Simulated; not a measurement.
## Geometry relaxation, with input and output: HfGe₂ (part 1 of 2)

System: HfGe₂ (6 atoms in the cell).
Method: DFT PBE, scalar-relativistic, plane waves, PAW, no spin polarisation.

Figures and captions count atoms from 1; the log counts them from 0 in places.

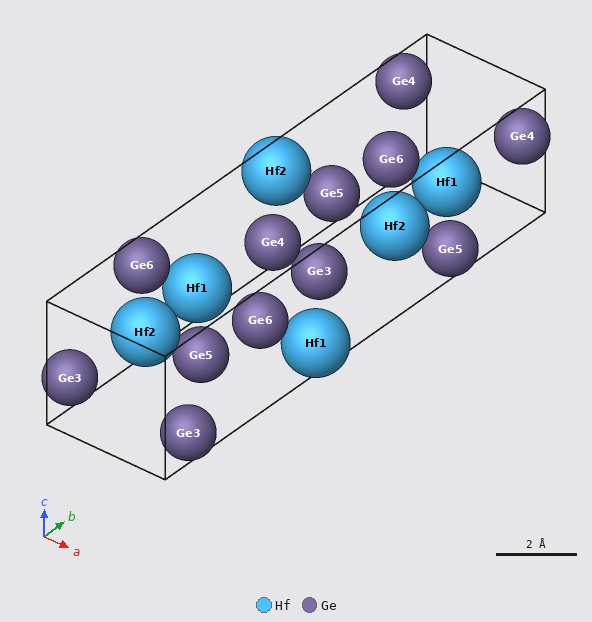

Figure 1. The starting structure (spheres-only view of the cell 2 times as large as that of the calculation, set on its symmetry axes, seen at an oblique angle; atoms are numbered from 1 in the order of the input).

The input
```yaml
crystal:
  lattice:
    - [1.9098082763, -7.5368305165, 0.0]
    - [1.9098082763, 7.5368305165, 0.0]
    - [0.0, 0.0, 3.7581749994]
  atoms:
    - { symbol: Hf, position: [0.604, 0.396, 0.25] }
    - { symbol: Hf, position: [0.396, 0.604, 0.75] }
    - { symbol: Ge, position: [0.939, 0.061, 0.25] }
    - { symbol: Ge, position: [0.061, 0.939, 0.75] }
    - { symbol: Ge, position: [0.25, 0.75, 0.25] }
    - { symbol: Ge, position: [0.75, 0.25, 0.75] }
basis:
  ecutwfc: 420
  ecutrho_ratio: 4
kpoints:
  mp_grid: { grid: [8, 8, 8] }
hamiltonian:
  xc: pbe
scf:
  occupations: { method: gaussian, width: 0.05 }
output:
  forces: true
  stress: true
  eigenvalues: true
relax:
  f_tol: 0.02
  max_steps: 40
  cell: { stress_tol: 0.2, fix: [volume] }
```

Run as:
```bash
dft run input.yaml --threads 8 --pin off --max-ram 15360MiB --backend cpu --events-out ev --progress --plain --runs-dir out
```

Log
```
basis.fft_grid_basis auto: the FFT boxes are laid along the combinations [[1, 1, 0], [0, 1, 0], [0, 0, 1]] of the cell's own vectors, 3.820, 7.775 and 3.758 Å long. The dense box has 27×54×27 points. Along the cell's own vectors, as sized, it would have 54×54×27, 2.00 times as many. Of the 8 symmetry operations that the crystal satisfies within crystal.symmetry.tolerance (time reversal apart; of a slab, those that keep its plane) the dense box along the cell's own vectors carries 8, and the one as laid loses 4 of those. basis.fft_grid_basis: typed keeps the cell's own vectors: state it where this run's energies or levels are differenced outside the engine with another run's, or held beside a run that keeps those vectors.
Engine: dft, x86_64-unknown-linux-gnu
Pseudopotentials: kind: paw
Pseudopotential: Hf, paw, valence charge 26, recommended cutoff 420 eV (normal), Hf.paw
Pseudopotential: Ge, paw, valence charge 14, recommended cutoff 420 eV (normal), Ge.paw
Functional definition: PBE
  parameter kappa = 0.804
  parameter beta = 0.06672455060314922
  exchange = pbe_x(kappa = kappa, mu = beta*pi^2/3)
  correlation = pbe_c(beta = beta)
Crystal: 6 atoms, lattice volume = 108.190 Å³
Basis set: ecut = 420 eV, 2095 PW (Γ), FFT grids on a1+a2, a2, a3, exchange–correlation on 54×108×54 points (8 copies of the dense FFT grid, shifted against one another)
Bands: 65, of which v1, the nominal top of the filled ones, is band 54 counted from 1 (53 counted from 0)
Symmetry: 8 space group operations
Space group: Cmcm (ITA 63), of the structure as read, at distance tolerance 4.8e-5 Å
k-points: 105 of 512
Non-local potential: Hf, projectors of the file, l = 0: 3, l = 1: 2, l = 2: 2, l = 3: 3
Non-local potential: Ge, projectors of the file, l = 0: 2, l = 1: 2, l = 2: 3, l = 3: 1
PAW form: soft (Blöchl's): semilocal exchange-correlation on the pseudo side does not see the compensation charge
PAW one-centre angular grid: Hf, 590 points (default); XC on 64 Gauss nodes
PAW one-centre angular grid: Ge, 590 points (default); XC on 64 Gauss nodes
Initial density: superposition of atomic densities (neutral atoms: chi_scale 0, normalization atom), corrected by the library's trained network
Initial wavefunctions: pseudopotential atomic-orbital guess
Functional: x = pbe(κ = 0.804, μ = 0.2195149727645171), c = pbe(β = 0.06672455060314922)
SCF iter   1: F=—  HF=-48625.448979 eV  |F-HF|=—  |Δ(HF+E_count)|=         —  Δρ=2.70e-3  dr2=1.64e-2  ethr=1.77e-3  ⟨swp⟩=5.6  Hψ=20969  notcnv=0  defer=90
preconditioner: auto → Kerker (q_TF=auto, 2.727 Å⁻¹)  [metal: Δε(μ)=0.006 eV  Ē_g=20.489 eV  σ=0.050 eV  W_gap=0.07  n_scr=44 (ndim 8)  ℏωp=36.4 eV  f_vac=0.000  D(μ)=1.77/eV (n_scr^D=10)]
SCF iter   2: F=—  HF=-48625.449679 eV  |F-HF|=—  |Δ(HF+E_count)|=   7.00e-4  Δρ=1.63e-3  dr2=6.80e-3  ethr=1.52e-5  ⟨swp⟩=2.0  Hψ=8961  notcnv=0  defer=116
SCF iter   3: F=—  HF=-48625.449942 eV  |F-HF|=—  |Δ(HF+E_count)|=   2.63e-4  Δρ=4.06e-4  dr2=5.94e-4  ethr=6.29e-6  ⟨swp⟩=2.0  Hψ=9154  notcnv=0  defer=116
SCF iter   4: F=—  HF=-48625.449665 eV  |F-HF|=—  |Δ(HF+E_count)|=   2.77e-4  Δρ=2.68e-4  dr2=2.20e-4  ethr=5.50e-7  ⟨swp⟩=2.0  Hψ=12104  notcnv=0  defer=116
SCF iter   5: F=—  HF=-48625.449632 eV  |F-HF|=—  |Δ(HF+E_count)|=   3.32e-5  Δρ=9.23e-5  dr2=1.63e-5  ethr=2.03e-7  ⟨swp⟩=3.0  Hψ=11576  notcnv=0  defer=116
SCF iter   6: F=—  HF=-48625.449627 eV  |F-HF|=—  |Δ(HF+E_count)|=   4.96e-6  Δρ=3.79e-5  dr2=3.47e-6  ethr=1.51e-8  ⟨swp⟩=2.0  Hψ=11264  notcnv=0  defer=116
SCF iter   7: F=—  HF=-48625.449627 eV  |F-HF|=—  |Δ(HF+E_count)|=   2.97e-8  Δρ=2.74e-5  dr2=1.35e-6  ethr=3.22e-9  ⟨swp⟩=2.0  Hψ=12022  notcnv=0  defer=116
SCF iter   8: F=-48625.449627 eV  HF=-48625.449627 eV  |F-HF|=1.08e-8  |Δ(HF+E_count)|=   9.63e-8  Δρ=7.19e-6  dr2=7.10e-8  ethr=9.26e-11  ⟨swp⟩=6.9  Hψ=29855  notcnv=0
SCF 1 converged in 8 iterations: F = -48625.449627 eV  dr2 = 7.10e-8
  greatest PAW one-centre occupation: 0.998 electrons in one spin orbital (limit 2), on the Ge atom at site 5 (counted from 0), in its partial waves of l = 2
relax step   1: F+E_penalty+E_count = -48625.44962691 eV  Δ(F+E_penalty+E_count) = +0.000e0 eV  max|allowed force component| = 2.000e-1 eV/Å  Δτ_max = 0.0000 Å  P = +0.890 GPa  Ω = 108.190 Å³  fix = [volume]  reactions: volume +0.890 GPa  (8 SCF iters, dr2 threshold 1.00e-7 eV, accepted)
Basis set: ecut = 420 eV, 2099 PW (Γ), FFT grids on a1+a2, a2, a3, exchange–correlation on 54×108×54 points (8 copies of the dense FFT grid, shifted against one another)
Initial density: handed on by an earlier stage of this run
Initial wavefunctions: those handed on with the density
iter 1 solved again at ethr=2.10e-4 eV; its pass at ethr=3.10e-3 eV (dr2=2.27e-1 eV) is discarded
SCF iter   1: F=—  HF=-48625.469599 eV  |F-HF|=—  |Δ(HF+E_count)|=         —  Δρ=5.81e-3  dr2=2.23e-1  ethr=2.10e-4  ⟨swp⟩=1.9  Hψ=30009  notcnv=0
preconditioner: auto → Kerker (q_TF=auto, 2.727 Å⁻¹)  [metal: Δε(μ)=0.010 eV  Ē_g=20.504 eV  σ=0.050 eV  W_gap=0.11  n_scr=44 (ndim 8)  ℏωp=36.4 eV  f_vac=0.000  D(μ)=1.80/eV (n_scr^D=10)]
SCF iter   2: F=—  HF=-48625.451018 eV  |F-HF|=—  |Δ(HF+E_count)|=   1.86e-2  Δρ=3.73e-3  dr2=1.15e-1  ethr=2.07e-4  ⟨swp⟩=2.0  Hψ=7961  notcnv=0
SCF iter   3: F=—  HF=-48625.431796 eV  |F-HF|=—  |Δ(HF+E_count)|=   1.92e-2  Δρ=1.27e-3  dr2=4.73e-3  ethr=1.06e-4  ⟨swp⟩=3.0  Hψ=9040  notcnv=0
SCF iter   4: F=—  HF=-48625.430726 eV  |F-HF|=—  |Δ(HF+E_count)|=   1.07e-3  Δρ=6.00e-4  dr2=5.40e-4  ethr=4.38e-6  ⟨swp⟩=2.0  Hψ=12015  notcnv=0  defer=1
SCF iter   5: F=—  HF=-48625.430556 eV  |F-HF|=—  |Δ(HF+E_count)|=   1.70e-4  Δρ=2.44e-4  dr2=7.41e-5  ethr=5.00e-7  ⟨swp⟩=2.0  Hψ=11436  notcnv=0  defer=1
SCF iter   6: F=—  HF=-48625.430559 eV  |F-HF|=—  |Δ(HF+E_count)|=   3.22e-6  Δρ=1.13e-4  dr2=1.83e-5  ethr=6.86e-8  ⟨swp⟩=2.0  Hψ=12275  notcnv=0  defer=1
SCF iter   7: F=—  HF=-48625.430546 eV  |F-HF|=—  |Δ(HF+E_count)|=   1.34e-5  Δρ=4.85e-5  dr2=3.59e-6  ethr=1.69e-8  ⟨swp⟩=2.0  Hψ=12276  notcnv=0  defer=1
SCF iter   8: F=-48625.430545 eV  HF=-48625.430545 eV  |F-HF|=4.80e-8  |Δ(HF+E_count)|=   2.89e-7  Δρ=1.76e-5  dr2=3.43e-7  ethr=5.56e-10  ⟨swp⟩=5.3  Hψ=34227  notcnv=0
SCF 2 converged in 8 iterations: F = -48625.430545 eV  dr2 = 3.43e-7
relax step   2: F+E_penalty+E_count = -48625.43054517 eV  Δ(F+E_penalty+E_count) = +1.908e-2 eV  max|allowed force component| = 5.600e-1 eV/Å  Δτ_max = 0.0523 Å  P = +0.929 GPa  Ω = 108.190 Å³  energy of the carried Pulay correction = +8.828e-18 eV  fix = [volume]  (8 SCF iters, dr2 threshold 6.00e-7 eV, rejected (line search))
Basis set: ecut = 420 eV, 2087 PW (Γ), FFT grids on a1+a2, a2, a3, exchange–correlation on 54×108×54 points (8 copies of the dense FFT grid, shifted against one another)
iter 1 solved again at ethr=1.36e-4 eV; its pass at ethr=3.10e-3 eV (dr2=1.46e-1 eV) is discarded
SCF iter   1: F=—  HF=-48625.486145 eV  |F-HF|=—  |Δ(HF+E_count)|=         —  Δρ=4.57e-3  dr2=1.48e-1  ethr=1.36e-4  ⟨swp⟩=1.9  Hψ=27848  notcnv=0
preconditioner: auto → Kerker (q_TF=auto, 2.727 Å⁻¹)  [metal: Δε(μ)=0.010 eV  Ē_g=20.479 eV  σ=0.050 eV  W_gap=0.12  n_scr=44 (ndim 8)  ℏωp=36.4 eV  f_vac=0.000  D(μ)=1.38/eV (n_scr^D=2)]
SCF iter   2: F=—  HF=-48625.474397 eV  |F-HF|=—  |Δ(HF+E_count)|=   1.17e-2  Δρ=2.92e-3  dr2=7.51e-2  ethr=1.36e-4  ⟨swp⟩=2.1  Hψ=7909  notcnv=0
SCF iter   3: F=—  HF=-48625.462365 eV  |F-HF|=—  |Δ(HF+E_count)|=   1.20e-2  Δρ=1.02e-3  dr2=3.02e-3  ethr=6.95e-5  ⟨swp⟩=2.2  Hψ=8773  notcnv=0  defer=1
SCF iter   4: F=—  HF=-48625.461664 eV  |F-HF|=—  |Δ(HF+E_count)|=   7.01e-4  Δρ=4.88e-4  dr2=3.49e-4  ethr=2.79e-6  ⟨swp⟩=2.0  Hψ=11654  notcnv=0  defer=1
SCF iter   5: F=—  HF=-48625.461558 eV  |F-HF|=—  |Δ(HF+E_count)|=   1.06e-4  Δρ=1.73e-4  dr2=3.45e-5  ethr=3.23e-7  ⟨swp⟩=2.0  Hψ=11654  notcnv=0  defer=1
SCF iter   6: F=—  HF=-48625.461557 eV  |F-HF|=—  |Δ(HF+E_count)|=   9.34e-7  Δρ=5.62e-5  dr2=6.29e-6  ethr=3.19e-8  ⟨swp⟩=2.0  Hψ=12165  notcnv=0  defer=1
SCF iter   7: F=—  HF=-48625.461555 eV  |F-HF|=—  |Δ(HF+E_count)|=   1.75e-6  Δρ=2.79e-5  dr2=1.09e-6  ethr=5.83e-9  ⟨swp⟩=2.0  Hψ=12494  notcnv=0  defer=1
SCF iter   8: F=—  HF=-48625.461555 eV  |F-HF|=—  |Δ(HF+E_count)|=   6.37e-7  Δρ=1.27e-5  dr2=2.25e-7  ethr=1.01e-9  ⟨swp⟩=2.0  Hψ=12493  notcnv=0  defer=1
SCF iter   9: F=—  HF=-48625.461555 eV  |F-HF|=—  |Δ(HF+E_count)|=   4.72e-8  Δρ=5.74e-6  dr2=3.29e-8  ethr=2.09e-10  ⟨swp⟩=2.0  Hψ=11653  notcnv=0  defer=1
SCF iter  10: F=—  HF=-48625.461555 eV  |F-HF|=—  |Δ(HF+E_count)|=   1.65e-8  Δρ=2.11e-6  dr2=5.50e-9  ethr=3.05e-11  ⟨swp⟩=2.0  Hψ=11661  notcnv=0  defer=2
SCF iter  11: F=-48625.461555 eV  HF=-48625.461555 eV  |F-HF|=3.86e-10  |Δ(HF+E_count)|=  6.18e-10  Δρ=7.84e-7  dr2=9.34e-10  ethr=1.00e-12  ⟨swp⟩=4.2  Hψ=24358  notcnv=0
the search or the solves at the SCF's close seem to have found levels that the self-consistency loop had missed (the run counts 1). By its estimate they hold under 1e-12 electrons; where the run keeps them, the occupations were computed again with them
SCF 3 converged in 11 iterations: F = -48625.461555 eV  dr2 = 9.34e-10
relax step   3: F+E_penalty+E_count = -48625.46155469 eV  Δ(F+E_penalty+E_count) = -1.193e-2 eV  max|allowed force component| = 1.475e-2 eV/Å  Δτ_max = 0.0089 Å  P = +0.781 GPa  Ω = 108.190 Å³  energy of the carried Pulay correction = -1.324e-17 eV  fix = [volume]  reactions: volume +0.781 GPa  (11 SCF iters, accepted)
iter 1 solved again at ethr=1.61e-7 eV; its pass at ethr=3.10e-3 eV (dr2=1.74e-4 eV) is discarded
SCF iter   1: F=—  HF=-48625.462019 eV  |F-HF|=—  |Δ(HF+E_count)|=         —  Δρ=3.76e-4  dr2=2.00e-4  ethr=1.61e-7  ⟨swp⟩=2.3  Hψ=27814  notcnv=0
preconditioner: auto → Resta (q_TF=auto, 2.727 Å⁻¹)  ε∞=4.2  [insulator: Δε(μ)=0.056 eV  Ē_g=20.490 eV  σ=0.050 eV  W_gap=0.56  n_scr=44 (ndim 8)  ℏωp=36.4 eV  f_vac=0.000  D(μ)=1.06/eV (n_scr^D=2)  ε∞_Penn≈4.2]
SCF iter   2: F=—  HF=-48625.461966 eV  |F-HF|=—  |Δ(HF+E_count)|=   5.29e-5  Δρ=2.00e-4  dr2=5.50e-5  ethr=1.61e-7  ⟨swp⟩=2.0  Hψ=7494  notcnv=0
SCF iter   3: F=—  HF=-48625.461949 eV  |F-HF|=—  |Δ(HF+E_count)|=   1.75e-5  Δρ=2.68e-5  dr2=7.88e-7  ethr=5.09e-8  ⟨swp⟩=2.0  Hψ=8082  notcnv=0
SCF iter   4: F=—  HF=-48625.461949 eV  |F-HF|=—  |Δ(HF+E_count)|=   1.18e-7  Δρ=1.36e-5  dr2=1.72e-7  ethr=7.30e-10  ⟨swp⟩=2.0  Hψ=12500  notcnv=0
iter 5 did not close the SCF: its close was put off for the readings that it lacked (scf_convergence_deferred on its scf_iter line)
SCF iter   5: F=-48625.461948 eV  HF=-48625.461948 eV  |F-HF|=4.93e-9  |Δ(HF+E_count)|=   2.69e-7  Δρ=5.00e-6  dr2=2.62e-8  ethr=1.59e-10  ⟨swp⟩=2.0  Hψ=12500  notcnv=0
SCF iter   6: F=-48625.461948 eV  HF=-48625.461948 eV  |F-HF|=1.09e-9  |Δ(HF+E_count)|=  2.76e-10  Δρ=1.14e-6  dr2=9.45e-10  ethr=2.43e-11  ⟨swp⟩=3.0  Hψ=20581  notcnv=0
SCF 4 converged in 6 iterations: F = -48625.461948 eV  dr2 = 9.45e-10
relax step   4: F+E_penalty+E_count = -48625.46194839 eV  Δ(F+E_penalty+E_count) = -3.937e-4 eV  max|allowed force component| = 8.222e-3 eV/Å  Δτ_max = 0.0027 Å  P = +0.742 GPa  Ω = 108.190 Å³  energy of the carried Pulay correction = +1.766e-17 eV  fix = [volume]  reactions: volume +0.742 GPa  (6 SCF iters, dr2 threshold 2.16e-7 eV, accepted)
Initial wavefunctions: pseudopotential atomic-orbital guess (no wavefunctions were taken with the density)
iter 1 solved again at ethr=1.24e-8 eV; its pass at ethr=3.10e-3 eV (dr2=1.34e-5 eV) is discarded
SCF iter   1: F=—  HF=-48625.461469 eV  |F-HF|=—  |Δ(HF+E_count)|=         —  Δρ=3.35e-4  dr2=2.51e-6  ethr=1.24e-8  ⟨swp⟩=3.1  Hψ=40659  notcnv=0
preconditioner: auto → Resta (q_TF=auto, 2.727 Å⁻¹)  ε∞=4.2  [insulator: Δε(μ)=0.058 eV  Ē_g=20.490 eV  σ=0.050 eV  W_gap=0.58  n_scr=44 (ndim 8)  ℏωp=36.4 eV  f_vac=0.000  D(μ)=1.06/eV (n_scr^D=2)  ε∞_Penn≈4.2]
SCF iter   2: F=—  HF=-48625.461806 eV  |F-HF|=—  |Δ(HF+E_count)|=   3.37e-4  Δρ=1.69e-4  dr2=6.43e-7  ethr=2.32e-9  ⟨swp⟩=1.0  Hψ=6825  notcnv=0
SCF iter   3: F=—  HF=-48625.461923 eV  |F-HF|=—  |Δ(HF+E_count)|=   1.17e-4  Δρ=1.18e-6  dr2=8.26e-10  ethr=1.00e-12  ⟨swp⟩=4.4  Hψ=31499  notcnv=0
iter 4 did not close the SCF: its close was put off for the readings that it lacked (scf_convergence_deferred on its scf_iter line)
SCF iter   4: F=-48625.461923 eV  HF=-48625.461923 eV  |F-HF|=7.28e-11  |Δ(HF+E_count)|=   1.36e-9  Δρ=3.39e-7  dr2=6.07e-11  ethr=1.00e-12  ⟨swp⟩=2.7  Hψ=12936  notcnv=0
iter 5 did not close the SCF: its close was put off for the readings that it lacked (scf_convergence_deferred on its scf_iter line)
SCF iter   5: F=-48625.461923 eV  HF=-48625.461923 eV  |F-HF|=2.91e-11  |Δ(HF+E_count)|=  5.82e-11  Δρ=1.52e-7  dr2=1.57e-11  ethr=1.00e-12  ⟨swp⟩=1.0  Hψ=6825  notcnv=0
iter 6 did not close the SCF: its close was put off for the readings that it lacked (scf_convergence_deferred on its scf_iter line)
SCF iter   6: F=-48625.461923 eV  HF=-48625.461923 eV  |F-HF|=7.28e-12  |Δ(HF+E_count)|=  2.18e-11  Δρ=4.21e-8  dr2=1.56e-12  ethr=1.00e-12  ⟨swp⟩=1.0  Hψ=6825  notcnv=0
iter 7 did not close the SCF: its close was put off for the readings that it lacked (scf_convergence_deferred on its scf_iter line)
SCF iter   7: F=-48625.461923 eV  HF=-48625.461923 eV  |F-HF|=7.28e-12  |Δ(HF+E_count)|=  1.46e-11  Δρ=1.32e-8  dr2=1.25e-13  ethr=1.00e-12  ⟨swp⟩=1.0  Hψ=6825  notcnv=0
SCF iter   8: F=-48625.461923 eV  HF=-48625.461923 eV  |F-HF|=7.28e-12  |Δ(HF+E_count)|=  1.46e-11  Δρ=2.55e-9  dr2=6.09e-15  ethr=1.00e-12  ⟨swp⟩=1.1  Hψ=14095  notcnv=0
SCF 5 converged in 8 iterations: F = -48625.461923 eV  dr2 = 6.09e-15
relax step   5: F+E_penalty+E_count = -48625.46192266 eV  Δ(F+E_penalty+E_count) = +2.573e-5 eV  max|allowed force component| = 8.304e-3 eV/Å  Δτ_max = 0.0000 Å  P = +0.742 GPa  Ω = 108.190 Å³  fix = [volume]  reactions: volume +0.742 GPa  stress off target by 8.05e-2 GPa on what of the cell is left free  SCF on the basis re-selected at this cell (its energy is not comparable with the rows above)  (8 SCF iters)
```

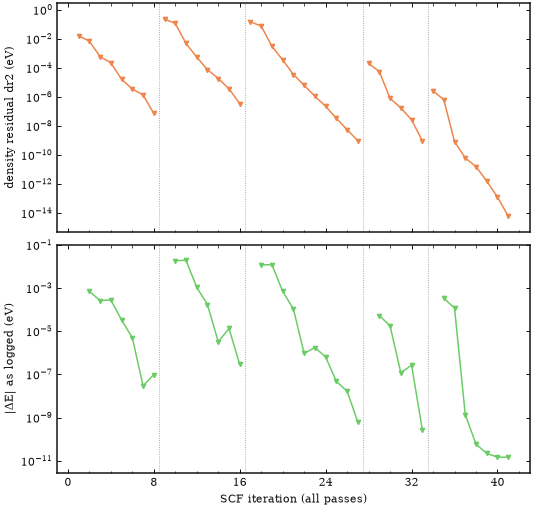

Figure 2. Convergence of the self-consistent field: density residual dr2 and size of the energy change against the SCF iteration. The dotted lines part the SCF passes of the relaxation: geometry steps, rejected trials and re-solves on a re-selected basis. The 5 passes take 6 to 11 iterations each, 41 in all.

The PBE fixed-volume relaxation behind this (6 atoms in its input) took 25 s of wall time on 8 threads of AMD EPYC 7R43 (Zen 3), with a peak memory of 1.1 GiB. The host was shared, and the program was a development build.
